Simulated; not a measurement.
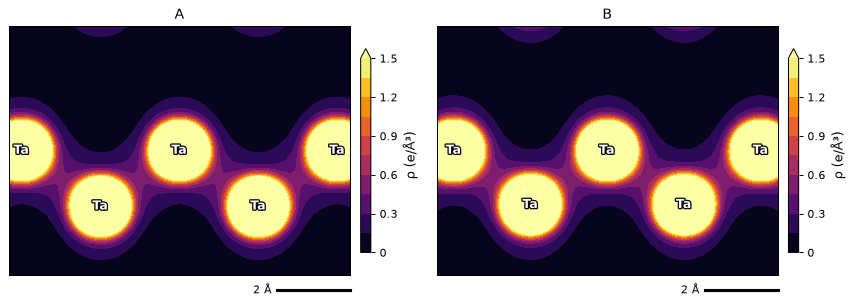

Ta. The valence pseudo-density of two cells that differ in size, on the (011̄) plane of each (indices in the axes of the calculation cell), at one length scale and on one colour scale: A has 29.0 Å³ an atom and B 26.7.

The calculation used DFT, revPBE, plane waves (420 eV) with PAW, scalar-relativistic.

What changes from the larger cell to the smaller?

Answer. From the larger cell to the smaller, the shortest Ta–Ta contact goes from 2.66 to 2.59 Å, and the density at its midpoint from 0.48 to 0.52 e/Å³.

Cost: of two timed runs behind this (inputs of 2 atoms), the shorter took 1.3 s of wall time and the longer 2.4 s, on 2 threads of Arm Neoverse V2. The hosts were shared, and the program was a development build.
